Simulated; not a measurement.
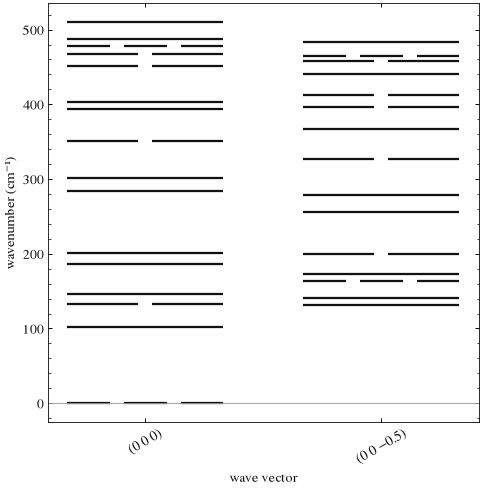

Caption: Phonon frequencies at several wave vectors (in fractions of the reciprocal vectors of the given cell) for Si, space group Cmmm (No. 65). Imaginary frequencies are drawn as negative.

No frequency is imaginary, so the structure is stable to these displacements at the wave vectors computed. The highest mode among the wave vectors computed lies at 509.6 cm⁻¹, at (0 0 0).

Calculation: harmonic phonon frequencies at the irreducible points of a q mesh with atoms at rest in the given cell, q in fractions of the reciprocal cell vectors, no long-range term at q = 0, imaginary frequencies are negative, the first points where there are many; plane waves with PAW datasets. Level: PBE, no spin polarisation.

- wave cutoff: 420 eV
- k mesh: 6×6×10
- occupations: fixed
- pressure: 0 GPa
- phonon method: linear response
- q mesh: 1×1×2

Starting cell:
```xyz
8
Lattice="3.2407 -6.7055 0.0000 3.2407 6.7055 0.0000 0.0000 0.0000 3.8594" Properties=species:S:1:pos:R:3 pbc="T T T"
Si    2.0497    2.2486    0.0000
Si    4.4317   -2.2486    0.0000
Si    4.4317    2.2486    0.0000
Si    2.0497   -2.2486    0.0000
Si    5.2861   -1.1924    1.9297
Si    1.1952    1.1924    1.9297
Si    1.1952   -1.1924    1.9297
Si    5.2861    1.1924    1.9297
```

Keep in mind: a crossing between the sampled k points may be missed; response not fully shown to be converged on the k mesh.

Cost: the PBE phonon run behind this took 24 min of wall time on one thread of Arm Neoverse V1, with a peak memory of 1.7 GiB. The command was `dft run input.yaml --threads 1 --pin off --max-ram 2560MiB --backend cpu --events-out ev --progress --plain --runs-dir out`. The host was shared with other jobs. The program was a development build.
